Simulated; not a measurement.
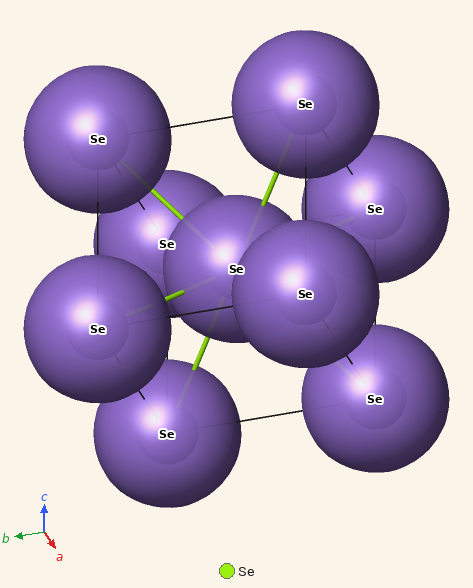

*Se. Isosurface of the electron localisation function at 0.6 (purple), seen at an oblique angle. Core shells and regions of very low density are left out. Sticks mark near contacts.*

Space group Im-3m; set up as Se, bcc; a generated structure, not necessarily the stable one.

All numbers below come from DFT, revPBE, plane waves (420 eV) with PAW, scalar-relativistic.

In a PAW calculation such maps are meaningful between the atoms, not at the nuclei.

The calculation's input:

```
crystal:
  lattice:
    - [-1.7303040278, 1.7303040278, 1.7303040278]
    - [1.7303040278, -1.7303040278, 1.7303040278]
    - [1.7303040278, 1.7303040278, -1.7303040278]
  atoms:
    - { symbol: Se, position: [0.0, 0.0, 0.0] }
hamiltonian:
  xc: revpbe
  pseudopotentials:
    kind: paw
    paw:
      Se: "pseudopotentials/Se.paw"
basis:
  ecutwfc: 420
  fft_grid_basis: typed
kpoints:
  mp_grid: { grid: [21, 21, 21], shift: [0, 0, 0] }
magnetization:
  spin_polarized: false
scf:
  occupations: { method: fermi_dirac, width: 0.1 }
output:
  write_density: true
  write_potential: true
  elf: true
  volumetric_format: npy
```

Launched as:

```sh
dft run input.yaml --threads 2 --pin off --max-ram 5120MiB --backend cpu --events-out ev --progress --plain --runs-dir out
```

Below, planes, directions and counts refer to the conventional cell (a = 3.46 Å, b = 3.46 Å, c = 3.46 Å, α = 90.00°, β = 90.00°, γ = 90.00°).

Q: What do the ELF domains correspond to?

A: The ELF exceeds this value in two regions wrapped around Se (the valence shell of each), counted in one cell of 2 atoms. Any copies at cell faces, edges or corners count once.

Values along some short contacts:
Se–Se (3.00 Å): the ELF is about 0.35 at the midpoint.

The run behind this took 2 s of wall time on 2 threads of Intel Xeon Platinum 8488C (Sapphire Rapids). The host was shared, and the program was a development build.
